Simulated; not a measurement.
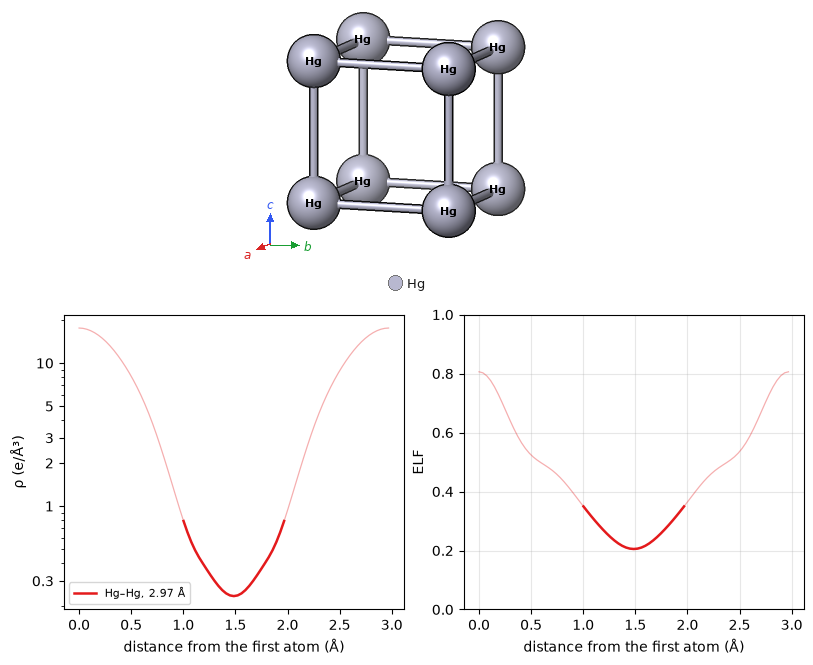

*Hg. Valence pseudo-density and ELF along straight lines between neighbouring atoms. Thin, pale parts lie inside the atomic spheres. The structure is drawn too.*

Space group Pm-3m; set up as Hg, simple cubic; a generated structure, not necessarily the stable one; changed on purpose from its base cell (volume × 1.08); computed pressure about −3 GPa in this cell.

Level of theory: DFT, LDA (PW92), plane waves (420 eV) with PAW, scalar-relativistic.

In a PAW calculation such maps are meaningful between the atoms, not at the nuclei.

**What can be read from the curves?**

Hg–Hg (2.97 Å): ρ at the midpoint is about 0.23 e/Å³; the ELF is about 0.20 at the midpoint (no shared electron pair shows on this line).

Time and hardware: the run behind this needed 2.7 s of wall time on 2 threads (processor not recorded). The program was a development build.
